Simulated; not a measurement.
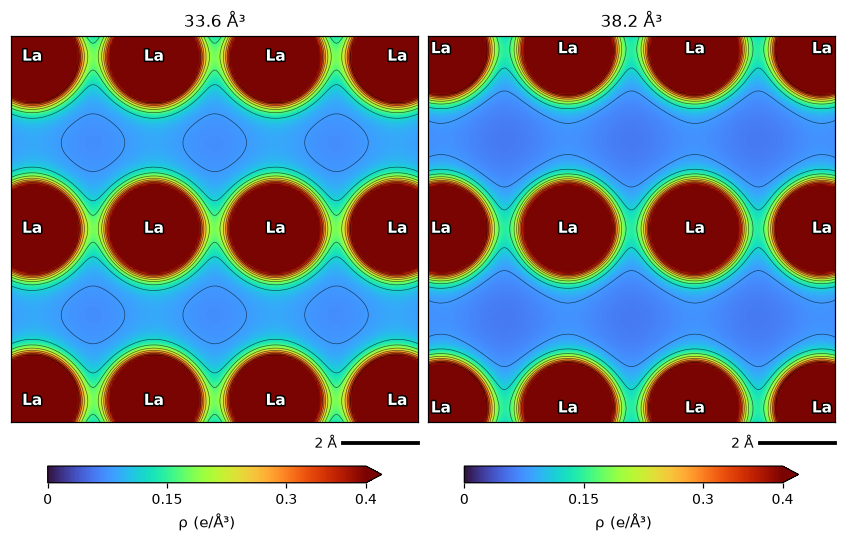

La. The valence charge density (pseudo) of cells scaled evenly to different volumes (given per atom above each panel), on the (110) plane of each (indices in the axes of the cell below), at one length scale and on one colour scale.

A generated structure, not necessarily the stable one; computed without spin polarisation.

Level of theory: DFT, revPBE, plane waves (420 eV) with PAW, scalar-relativistic.

In a PAW calculation such maps are meaningful between the atoms, not at the nuclei.

The largest cell:

```xyz
1
Lattice="3.3677 0.0000 0.0000 0.0000 3.3677 0.0000 0.0000 0.0000 3.3677" Properties=species:S:1:pos:R:3 pbc="T T T"
La    0.0000    0.0000    0.0000
```

| volume (Å³/atom) | La–La contact in the plane (Å) | ρ at its midpoint (e/Å³) | 
| --- | --- | --- |
| 33.61 | 3.227 | 0.179 | 
| 35.14 | 3.275 | ? | 
| 38.19 | 3.368 | 0.145 | 

Q: Estimate the missing row, and compare with the calculation.

A: Over the known rows ln ρ falls by 1.49 per Å of La–La distance (the line through the two), which gives 0.167 e/Å³ at 3.275 Å; the calculation gives 0.166 e/Å³.

Time and hardware: 3 timed runs behind this needed 1.9 to 2.3 s of wall time each, on 2 threads (processor not recorded). The program was a development build.
